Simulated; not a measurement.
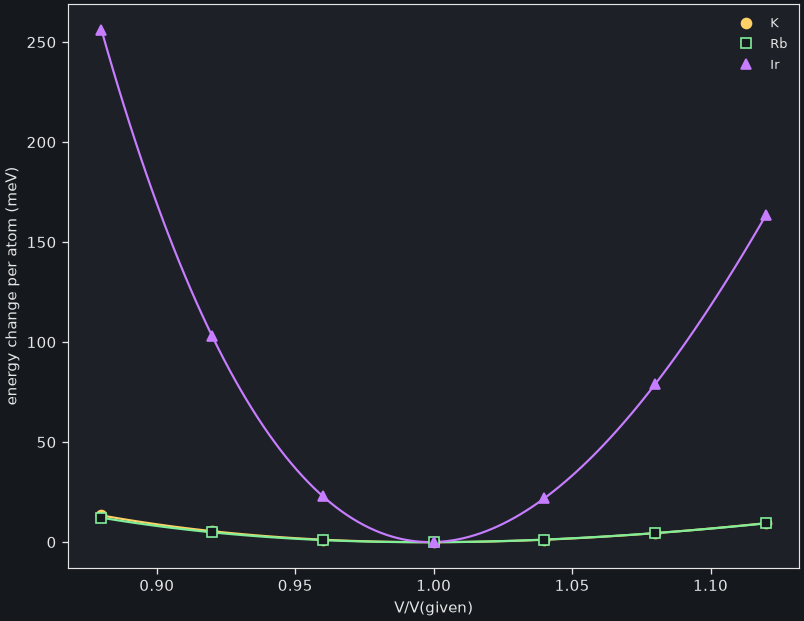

The plot gives the computed energy change per atom against V/V(given), with one curve for each element, for Ir, K and Rb (all in space group Im-3m (No. 229)).

Computed with an electronic-structure code: plane-wave DFT, scalar-relativistic PAW made under PBE with cores redone for the functional, no dispersion; the given relaxed cell is scaled uniformly, energy at zero smearing counts from the unscaled cell, pressure at the given Fermi-Dirac smearing is positive in compression. Level: revPBE, no spin polarisation.

wave cutoff 420 eV; smearing width 0.1 eV.

Settings that differ: K: k mesh 14×14×14; Rb: k mesh 13×13×13; Ir: k mesh 16×16×16; V(given) differs: K 79.67 Å³/atom, Rb 99.42 Å³/atom, Ir 15.20 Å³/atom.

Tabulate the plotted points.

K:
```csv
V/V(given),energy change per atom (meV)
0.88,13.39
0.92,5.50
0.96,1.25
1.00,0.00
1.04,1.23
1.08,4.52
1.12,9.51
```

Rb:
```csv
V/V(given),energy change per atom (meV)
0.88,12.24
0.92,4.92
0.96,1.04
1.00,0.00
1.04,1.30
1.08,4.55
1.12,9.40
```

Ir:
```csv
V/V(given),energy change per atom (meV)
0.88,256
0.92,103
0.96,23
1.00,0
1.04,22
1.08,79
1.12,163
```

Run times: 21 timed runs behind this (revPBE equation of state) took 0.79 to 2.1 s of wall time each (median 0.93 s), on 2 to 4 threads (processor not recorded). The program was a development build.
